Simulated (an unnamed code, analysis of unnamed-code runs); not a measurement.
# TiO2(101): segregation of N_O, part 2 of 3

How does the energy of N_O change with depth under the (101) face of TiO2? Model: a cell of 108 host atoms with 1 O taken out and 1 N put in, a symmetric slab with vacuum.

unnamed code; plane-wave PAW DFT, PBEsol and LDA; a slab with vacuum, neutral defects.

So far. Step 2 (The clean slab): On a dense mesh the slab's energy differs by under 1 meV an atom, so the sampling is kept; the layers are compared at one sampling, where most of this error should cancel, which was not tested. Step 3 (Does the supercell reconstruct?): Atoms end at most 0.00 Å from the small cell's positions, so the small cell's structure is at least a local minimum.

## (4) The defect, layer by layer

Level of this step: plane-wave PAW DFT, PBEsol, periodic cell with vacuum; relaxation of a neutral defect in a slab; PAW set soft_1 (unnamed code).

Each layer's defect is relaxed from random displacements. Layer 1 is shown in full.

layer1_M1.relax/input.yaml reads:

```yaml
crystal:
  lattice:
    - [3.901044, 10.655997, 0.0]
    - [-11.002902, 0.0, 0.0]
    - [0.0, 0.0, 22.0]
  atoms:
    - { symbol: Ti, position: [0.10371533, 0.31243321, 0.33094005] }
    - { symbol: Ti, position: [0.19366132, 0.08236467, 0.35208739] }
    - { symbol: Ti, position: [0.15192686, 0.45698353, 0.48706211] }
    - { symbol: Ti, position: [0.24375467, 0.23256373, 0.51275131] }
    - { symbol: Ti, position: [0.20197242, 0.10720514, 0.64774182] }
    - { symbol: Ti, position: [0.29193864, 0.37712779, 0.66887988] }
    - { symbol: O, position: [0.13543837, 0.40756421, 0.39802406] }
    - { symbol: O, position: [0.03967417, 0.12032127, 0.35121581] }
    - { symbol: O, position: [0.25392509, 0.26308665, 0.32111466] }
    - { symbol: O, position: [0.15462248, 0.46513177, 0.28947256] }
    - { symbol: O, position: [0.18779494, 0.06475928, 0.55493257] }
    - { symbol: O, position: [0.09005666, 0.27142431, 0.51054233] }
    - { symbol: O, position: [0.30561698, 0.418114, 0.48927831] }
    - { symbol: O, position: [0.20785588, 0.12483253, 0.44489309] }
    - { symbol: O, position: [0.24105478, 0.2244425, 0.71034861] }
    - { symbol: O, position: [0.14172401, 0.42647924, 0.67869761] }
    - { symbol: O, position: [0.02265432, 0.0692594, 0.64861612] }
    - { symbol: O, position: [0.26024733, 0.28201254, 0.60180665] }
    - { symbol: Ti, position: [0.10371868, 0.81243478, 0.33095448] }
    - { symbol: Ti, position: [0.19368864, 0.58236212, 0.35206963] }
    - { symbol: Ti, position: [0.15191659, 0.95697124, 0.48706867] }
    - { symbol: Ti, position: [0.24378936, 0.73259021, 0.51275744] }
    - { symbol: Ti, position: [0.20199294, 0.60721761, 0.64774219] }
    - { symbol: Ti, position: [0.29194138, 0.87712335, 0.66889398] }
    - { symbol: O, position: [0.13543895, 0.90755751, 0.39803971] }
    - { symbol: O, position: [0.03967023, 0.62030612, 0.35121371] }
    - { symbol: O, position: [0.25392491, 0.76309424, 0.32111892] }
    - { symbol: O, position: [0.15459862, 0.96511785, 0.28948368] }
    - { symbol: O, position: [0.18784888, 0.56475451, 0.55493159] }
    - { symbol: O, position: [0.09006285, 0.77143549, 0.51054694] }
    - { symbol: O, position: [0.30562886, 0.9181495, 0.48931668] }
    - { symbol: O, position: [0.20788326, 0.62483792, 0.44490201] }
    - { symbol: O, position: [0.24103774, 0.72442919, 0.71036333] }
    - { symbol: O, position: [0.14172928, 0.9264766, 0.67871182] }
    - { symbol: O, position: [0.02266459, 0.56927472, 0.64860157] }
    - { symbol: O, position: [0.26026312, 0.78200472, 0.60181678] }
    - { symbol: Ti, position: [0.43704318, 0.3124338, 0.33093545] }
    - { symbol: Ti, position: [0.52700564, 0.08237855, 0.35207683] }
    - { symbol: Ti, position: [0.4852288, 0.45696477, 0.48706769] }
    - { symbol: Ti, position: [0.57709012, 0.23255914, 0.51275687] }
    - { symbol: Ti, position: [0.53530262, 0.10721067, 0.64775046] }
    - { symbol: Ti, position: [0.62528057, 0.37713353, 0.66887389] }
    - { symbol: O, position: [0.46875927, 0.40755957, 0.39801912] }
    - { symbol: O, position: [0.37301281, 0.12032599, 0.35121144] }
    - { symbol: O, position: [0.58727375, 0.26308982, 0.32109832] }
    - { symbol: O, position: [0.48794399, 0.46512508, 0.28946397] }
    - { symbol: O, position: [0.52115313, 0.0647428, 0.55492904] }
    - { symbol: O, position: [0.42337478, 0.27140984, 0.51053493] }
[... 6 lines left out ...]
    - { symbol: Ti, position: [0.43704935, 0.81244619, 0.33094218] }
    - { symbol: Ti, position: [0.52701037, 0.58235187, 0.3520724] }
    - { symbol: Ti, position: [0.48525307, 0.95697011, 0.48706634] }
    - { symbol: Ti, position: [0.5771228, 0.73258445, 0.51276195] }
    - { symbol: Ti, position: [0.53531113, 0.60720015, 0.64774406] }
    - { symbol: Ti, position: [0.62528709, 0.87713103, 0.66887863] }
[... 8 lines left out ...]
    - { symbol: "N", position: [0.57443659, 0.72443703, 0.71035118] }
[... 3 lines left out ...]
    - { symbol: Ti, position: [0.77038442, 0.31244635, 0.33093526] }
    - { symbol: Ti, position: [0.86033159, 0.08236923, 0.35207311] }
    - { symbol: Ti, position: [0.81856147, 0.45694293, 0.48706508] }
    - { symbol: Ti, position: [0.91044747, 0.23257703, 0.51275204] }
    - { symbol: Ti, position: [0.86864019, 0.10722018, 0.64773783] }
    - { symbol: Ti, position: [0.95861478, 0.37714443, 0.66886784] }
[... 12 lines left out ...]
    - { symbol: Ti, position: [0.7703578, 0.81243315, 0.33094821] }
    - { symbol: Ti, position: [0.86035441, 0.58237776, 0.35207474] }
    - { symbol: Ti, position: [0.81858248, 0.95696902, 0.48706621] }
    - { symbol: Ti, position: [0.91045448, 0.73257482, 0.51274034] }
    - { symbol: Ti, position: [0.86865528, 0.6072128, 0.6477279] }
    - { symbol: Ti, position: [0.95860421, 0.87712572, 0.66887626] }
[... 4 lines left out ...]
    - { symbol: O, position: [0.85450815, 0.56475445, 0.55491447] }
    - { symbol: O, position: [0.75671774, 0.77143496, 0.51054608] }
    - { symbol: O, position: [0.97228535, 0.9181175, 0.48928421] }
    - { symbol: O, position: [0.87451906, 0.62483126, 0.44488882] }
    - { symbol: O, position: [0.90770305, 0.72442011, 0.71034204] }
    - { symbol: O, position: [0.80839508, 0.92648537, 0.6787039] }
    - { symbol: O, position: [0.68931253, 0.56924432, 0.64858643] }
    - { symbol: O, position: [0.92690147, 0.78200209, 0.60179949] }
basis:
  ecutwfc: 420
  xc_grid: 2
hamiltonian:
  xc: pbesol
  pseudopotentials: { kind: paw, paw: { folder: soft_1 }, xc_functional: pbe }
kpoints:
  mp_grid: { grid: [2, 2, 1] }
magnetization:
  spin_polarized: true
  initial_magnetization: 1
  spin_locking: { lock_magnetization: hard }
scf:
  occupations: { method: fermi_dirac, width: 0.01 }
  max_iter: 80
output:
  forces: true
relax:
  f_tol: 0.03
  max_steps: 90
  random_displacement: { amplitude: 0.05, seed: 4399 }
```

Command:

```bash
$ dft run input.yaml --threads 32 --pin off --max-ram 84787MiB --backend cuda --events-out ev --progress --plain --runs-dir out --max-vram 78GiB
```

Log:

```text
[...]
Crystal: 108 atoms, lattice volume = 2579.432 Å³
Basis set: ecut = 420 eV, 50425 PW (Γ), exchange–correlation on 160×150×300 points (8 copies of the dense FFT grid, shifted against one another)
Bands: 540, of which v1, the nominal top of the filled ones, is band 432 counted from 1 (431 counted from 0)
[...]
k-points: 4
[...]
spin=Collinear: Resta preconditioning applied to the charge; magnetization (m = ρ↑ − ρ↓) channel mixes plain (no charge-response kernel on spin).
SCF iter   2: F=—  HF=-129407.964550 eV  |F-HF|=—  |Δ(HF+E_count)|=    1.46e2  Δρ=1.88e-2 (↑1.86e-2 ↓1.88e-2)  dr2=3.61e1  dr2_m=1.22e-1  M=1.000 μB ∫|m|=1.076 μB  β_m=0.33  ethr=3.10e-3  ⟨swp⟩=3.8  H [...]
[...]
SCF iter  12: F=-129399.296635 eV  HF=-129399.296639 eV  |F-HF|=3.39e-6  |Δ(HF+E_count)|=   3.52e-6  Δρ=1.17e-5 (↑1.05e-5 ↓1.17e-5)  dr2=1.05e-5  dr2_m=2.72e-7  M=1.000 μB ∫|m|=1.156 μB  ethr=2.61e-9  [...]
SCF 1 converged in 12 iterations: F = -129399.296635 eV  dr2 = 1.05e-5
[...]
relax step   1: F+E_penalty+E_count = -129399.29663533 eV  Δ(F+E_penalty+E_count) = +0.000e0 eV  max|allowed force component| = 2.834e0 eV/Å  Δτ_max = 0.0000 Å  (12 SCF iters, dr2 threshold 2.25e-5 eV [...]
[...]
SCF 2 converged in 9 iterations: F = -129401.392464 eV  dr2 = 6.58e-6
[...]
SCF 4 converged in 11 iterations: F = -129401.645526 eV  dr2 = 1.68e-5
[...]
SCF 8 converged in 8 iterations: F = -129402.055843 eV  dr2 = 2.51e-8
[...]
SCF converged after 8 iterations
[...]
```

Wall time 29 s (1 × NVIDIA GB200 with 32 threads of Arm Neoverse V2, shared host); peak memory 2.8 GiB; 2.6 min of CPU time.

Relaxation path:

```tsv
step	energy less that of the first step (eV)	largest force component (eV/Å)
1	0.0000	2.8337
2	-2.0958	1.2586
3	-2.1658	1.1071
4	-2.3489	2.1568
5	-2.7106	0.7194
6	-2.7430	0.4594
7	-2.7583	0.0711
8	-2.7592	0.0266
```

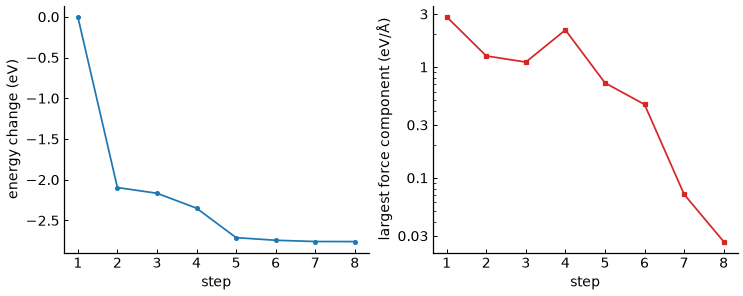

Energy and largest force along the relaxation.

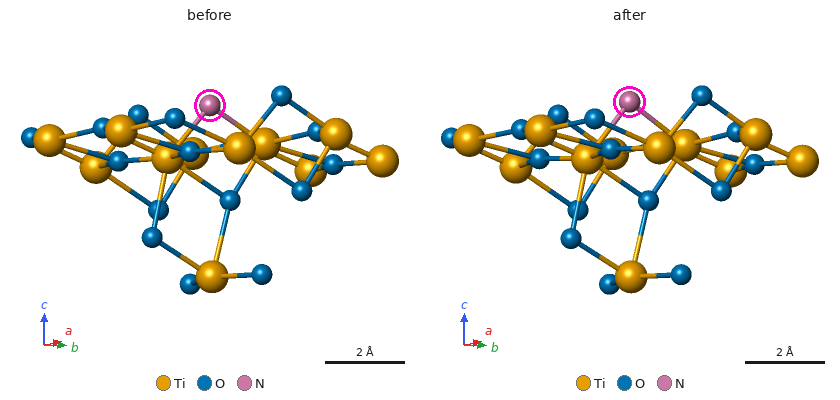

Before and after: the atoms that start within 5 Å of the centre. N69, which moves most, is ringed if it is among them.

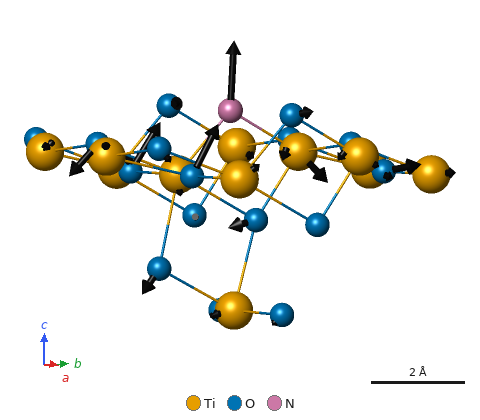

Displacements in the relaxation from the typed sites near the centre, exaggerated, the mean shift taken out; the longest in the cell stands for 0.09 Å.

The atoms that moved most (Å, from the sites as typed, ahead of the random displacement, the mean shift of all atoms taken out):

```tsv
atom	dx	dy	dz	length
N69	-0.006	0.000	0.095	0.095
O107	-0.038	0.009	0.068	0.079
O71	-0.037	0.018	0.065	0.076
O52	0.034	-0.014	-0.040	0.054
O89	-0.044	0.018	0.008	0.049
Ti60	-0.030	0.012	-0.032	0.045
O65	0.020	-0.006	-0.028	0.035
O72	0.032	-0.010	-0.008	0.034
```

Neighbours of N69 at the end:

```tsv
atom	distance (Å)
Ti60	1.911
Ti59	1.917
O72	2.552
O71	2.818
O107	2.819
O106	2.916
O70	2.917
O52	3.230
```

All relaxations:

```tsv
layer	depth (Å)	moment (μB)	outcome	structures computed	largest displacement from the input (Å)	time
1	0.00	1	converged	8	0.09	29 s
2	0.70	1	converged	9	0.11	34 s
3	1.36	1	converged	9	0.11	29 s
4	2.39	1	converged	8	0.09	30 s
```

The relaxation ends 26 meV an atom lower than the displaced start, with a largest force component of 0.027 eV/Å.

## (5) Energies and states

Single points on the relaxed structures give the energies, all at one sampling, and show where the defect's states lie.

layer4_M1.point.pbesol/input.yaml reads:

```yaml
crystal:
  lattice:
    - [3.901044, 10.655997, 0.0]
    - [-11.002902, 0.0, 0.0]
    - [0.0, 0.0, 22.0]
  atoms:
    - { symbol: Ti, position: [0.1033779, 0.31229144, 0.3308666] }
    - { symbol: Ti, position: [0.1935499, 0.08232483, 0.35162902] }
    - { symbol: Ti, position: [0.15227169, 0.45728845, 0.48690077] }
    - { symbol: Ti, position: [0.24453288, 0.23332217, 0.51240171] }
    - { symbol: Ti, position: [0.20205684, 0.10826123, 0.6473468] }
    - { symbol: Ti, position: [0.29283569, 0.3778336, 0.66853271] }
    - { symbol: O, position: [0.13510862, 0.40804688, 0.39789397] }
    - { symbol: O, position: [0.03935637, 0.12025319, 0.35108885] }
    - { symbol: O, position: [0.25323417, 0.26285217, 0.32067857] }
    - { symbol: O, position: [0.15383869, 0.46489943, 0.28927913] }
    - { symbol: O, position: [0.18771193, 0.06488662, 0.55470379] }
    - { symbol: O, position: [0.08998594, 0.27206542, 0.51056161] }
    - { symbol: O, position: [0.30519951, 0.41810419, 0.48885455] }
    - { symbol: O, position: [0.20745325, 0.1248568, 0.44466] }
    - { symbol: O, position: [0.24047962, 0.22516711, 0.70999526] }
    - { symbol: O, position: [0.14221, 0.42746302, 0.67848573] }
    - { symbol: O, position: [0.02243125, 0.06950842, 0.64848297] }
    - { symbol: O, position: [0.26039031, 0.28231849, 0.60148835] }
    - { symbol: Ti, position: [0.10341454, 0.81225668, 0.33072076] }
    - { symbol: Ti, position: [0.19350709, 0.5823236, 0.35172147] }
    - { symbol: Ti, position: [0.15198191, 0.95774433, 0.48668493] }
    - { symbol: Ti, position: [0.24317422, 0.73301456, 0.51274587] }
    - { symbol: Ti, position: [0.20217089, 0.60785328, 0.64768208] }
    - { symbol: Ti, position: [0.29101881, 0.87772791, 0.66872197] }
    - { symbol: O, position: [0.13524811, 0.90756801, 0.39777774] }
    - { symbol: O, position: [0.03948605, 0.62040032, 0.35161946] }
    - { symbol: O, position: [0.25339851, 0.76281417, 0.32056484] }
    - { symbol: O, position: [0.15410036, 0.96497202, 0.28917188] }
    - { symbol: O, position: [0.1878043, 0.56525624, 0.55489412] }
    - { symbol: O, position: [0.08986834, 0.77145029, 0.51034901] }
    - { symbol: O, position: [0.30566757, 0.91817366, 0.4890722] }
    - { symbol: O, position: [0.20956349, 0.6259477, 0.44490397] }
    - { symbol: O, position: [0.24115361, 0.72534277, 0.71033074] }
    - { symbol: O, position: [0.14184225, 0.92734638, 0.67887999] }
    - { symbol: O, position: [0.02274142, 0.56992481, 0.64869459] }
    - { symbol: O, position: [0.25890043, 0.78266108, 0.6017549] }
    - { symbol: Ti, position: [0.43685371, 0.31236031, 0.33013817] }
    - { symbol: Ti, position: [0.52664045, 0.08217479, 0.35172299] }
    - { symbol: Ti, position: [0.48575015, 0.4594568, 0.48682044] }
    - { symbol: Ti, position: [0.57661853, 0.23389317, 0.51233498] }
    - { symbol: Ti, position: [0.53615755, 0.10889954, 0.64713767] }
    - { symbol: Ti, position: [0.62435558, 0.37808694, 0.66863164] }
    - { symbol: O, position: [0.46800997, 0.40563805, 0.39734387] }
    - { symbol: O, position: [0.37261928, 0.1198171, 0.35068898] }
    - { symbol: O, position: [0.58737182, 0.26250422, 0.32062209] }
    - { symbol: O, position: [0.48784006, 0.46518058, 0.28896729] }
    - { symbol: O, position: [0.52268697, 0.06523381, 0.55474803] }
    - { symbol: O, position: [0.42301807, 0.27088069, 0.51018606] }
[... 6 lines left out ...]
    - { symbol: Ti, position: [0.4366284, 0.81211482, 0.33076492] }
    - { symbol: Ti, position: [0.52661918, 0.58176735, 0.35210609] }
    - { symbol: Ti, position: [0.48595789, 0.95849349, 0.48677196] }
    - { symbol: Ti, position: [0.57766971, 0.73484646, 0.5128883] }
    - { symbol: Ti, position: [0.53588379, 0.60982531, 0.64838762] }
    - { symbol: Ti, position: [0.62631572, 0.88058216, 0.67278143] }
[... 11 lines left out ...]
    - { symbol: "N", position: [0.59533558, 0.78789784, 0.60095184] }
    - { symbol: Ti, position: [0.77014423, 0.31212345, 0.33093565] }
    - { symbol: Ti, position: [0.86012395, 0.08203095, 0.3518653] }
    - { symbol: Ti, position: [0.81818657, 0.45745588, 0.48690489] }
    - { symbol: Ti, position: [0.9106528, 0.23400411, 0.51251809] }
    - { symbol: Ti, position: [0.86878982, 0.10898945, 0.64733979] }
    - { symbol: Ti, position: [0.95903014, 0.37835492, 0.66882252] }
[... 12 lines left out ...]
    - { symbol: Ti, position: [0.77023475, 0.81207727, 0.33087556] }
    - { symbol: Ti, position: [0.86005692, 0.58218602, 0.35172958] }
    - { symbol: Ti, position: [0.81863421, 0.95855693, 0.48690824] }
    - { symbol: Ti, position: [0.91098858, 0.73300306, 0.51284086] }
    - { symbol: Ti, position: [0.86851698, 0.60758619, 0.64777592] }
    - { symbol: Ti, position: [0.95957133, 0.87754089, 0.6687937] }
[... 4 lines left out ...]
    - { symbol: O, position: [0.85446483, 0.56518698, 0.5549618] }
    - { symbol: O, position: [0.75643361, 0.77269899, 0.51274013] }
    - { symbol: O, position: [0.97188963, 0.91820148, 0.48917081] }
    - { symbol: O, position: [0.87323836, 0.62602158, 0.44495591] }
    - { symbol: O, position: [0.9078781, 0.72514463, 0.71039455] }
    - { symbol: O, position: [0.80792385, 0.92560539, 0.67776896] }
    - { symbol: O, position: [0.68950201, 0.57079912, 0.64862229] }
    - { symbol: O, position: [0.92837512, 0.78248359, 0.60183133] }
basis:
  ecutwfc: 420
  xc_grid: 2
hamiltonian:
  xc: pbesol
  pseudopotentials: { kind: paw, paw: { folder: soft_1 }, xc_functional: pbe }
kpoints:
  mp_grid: { grid: [2, 2, 1] }
magnetization:
  spin_polarized: true
  initial_magnetization: 1
  spin_locking: { lock_magnetization: hard }
scf:
  occupations: { method: fermi_dirac, width: 0.01 }
  max_iter: 80
output:
  forces: true
  eigenvalues: true
  eigenstates: { localisation: true }
  populations: true
  write_density: true
  write_potential: true
  volumetric_format: npy
checkpoint:
  write: "../layer4_M1.point.pbesol.run"
  compress: false
  write_wavefunctions: false
  write_every: 100000
```

Log:

```text
[...]
Crystal: 108 atoms, lattice volume = 2579.432 Å³
Basis set: ecut = 420 eV, 50425 PW (Γ), exchange–correlation on 160×150×300 points (8 copies of the dense FFT grid, shifted against one another)
Bands: 540, of which v1, the nominal top of the filled ones, is band 432 counted from 1 (431 counted from 0)
[...]
SCF iter   2: F=—  HF=-129410.735770 eV  |F-HF|=—  |Δ(HF+E_count)|=    1.46e2  Δρ=1.87e-2 (↑1.86e-2 ↓1.87e-2)  dr2=3.59e1  dr2_m=1.16e-1  M=1.000 μB ∫|m|=1.077 μB  β_m=0.33  ethr=3.10e-3  ⟨swp⟩=3.0  H [...]
[...]
SCF iter   4: F=—  HF=-129403.529137 eV  |F-HF|=—  |Δ(HF+E_count)|=   9.48e-1  Δρ=9.45e-3 (↑9.14e-3 ↓9.45e-3)  dr2=1.07e1  dr2_m=1.99e-2  M=1.000 μB ∫|m|=1.142 μB  β_m=0.48  ethr=1.27e-3  ⟨swp⟩=3.9  H [...]
SCF iter   5: F=—  HF=-129402.222731 eV  |F-HF|=—  |Δ(HF+E_count)|=    1.31e0  Δρ=3.01e-3 (↑2.88e-3 ↓3.01e-3)  dr2=9.91e-1  dr2_m=5.48e-3  M=1.000 μB ∫|m|=1.154 μB  β_m=0.48  ethr=1.24e-3  ⟨swp⟩=2.1   [...]
[...]
SCF 1 converged in 16 iterations: F = -129402.212413 eV  dr2 = 4.34e-8
[...]
SCF converged after 16 iterations
[...]
--- Löwdin populations: 108 sites ---
[...]
spilling = 0.003417 (of n_electrons = 863.000000)
[...]
```

Elapsed: 14 s, on 1 × NVIDIA GB200 with 32 threads; peak memory 6.6 GiB; 3.1 min of CPU time.

From eigenstates.tsv, first k-point; energies on the run's zero. The participation number counts the atoms that a state is spread over, of 108; bands count from 0.

```tsv
spin	band	energy (eV)	occupation	participation	largest share on	share
down	425	-0.770	1.00	39.0	O71	0.06
down	426	-0.707	1.00	32.7	O80	0.10
down	427	-0.660	1.00	45.6	O26	0.04
down	428	-0.619	1.00	35.0	O65	0.07
down	429	-0.593	1.00	49.0	O26	0.04
down	430	-0.332	1.00	7.5	N72	0.32
down	431	0.231	0.00	4.0	N72	0.48
down	432	1.976	0.00	38.8	Ti57	0.05
down	433	2.155	0.00	43.7	Ti94	0.05
down	434	2.272	0.00	18.5	Ti41	0.09
down	435	2.303	0.00	18.1	Ti20	0.10
up	426	-0.743	1.00	40.8	O8	0.06
up	427	-0.711	1.00	26.8	N72	0.09
up	428	-0.663	1.00	44.3	O26	0.05
up	429	-0.613	1.00	39.3	O107	0.05
up	430	-0.561	1.00	37.2	N72	0.10
up	431	-0.474	1.00	13.9	N72	0.20
up	432	1.973	0.00	38.8	Ti21	0.05
up	433	2.151	0.00	44.0	Ti94	0.05
up	434	2.271	0.00	18.6	Ti41	0.09
up	435	2.302	0.00	18.1	Ti20	0.10
up	436	2.352	0.00	38.7	Ti74	0.05
```

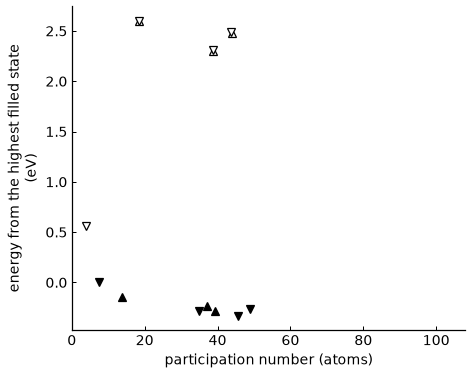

States next to the filling edge at the first k-point: energy against spread. Filled marks are occupied, open marks empty; triangles up and down are the spins.

Under PBEsol, periodic cell with vacuum at the first k-point of a 2×2×1 Γ-centred mesh, the highest filled state is spin down, spread over 7 of 108 atoms, and the lowest empty one, 0.56 eV above it, is spin down, spread over 4 of 108 atoms.

The largest moments in the atoms' spheres: N72 0.47, O66 0.05, O102 0.05, O70 0.05, O106 0.05, O69 0.03 μB.

Against the clean slab and O (O2 molecule) and N (N2 molecule):

```tsv
layer	depth (Å)	total moment (μB)	formation energy (eV)	against the deepest layer (eV)
1	0.00	1	5.29	0.16
2	0.70	1	5.28	0.15
3	1.36	1	5.14	0.01
4	2.39	1	5.13	0.00
```

(Part 2 of 3 ends here.)

[Logs are printed without paths, hosts, clocks, repeated set-up lines and the standing remarks that a program may print on its own settings, such as how far it seeks lower states.]

[Hosts, paths, dates, database ids (printed as entryN), source tags and the programs' standing remarks are cut or masked in the printed files.]

[Maps of the electrostatic potential energy from the unnamed code leave out the sawtooth potential of an applied field or a dipole correction, so their vacuum need not be flat.]
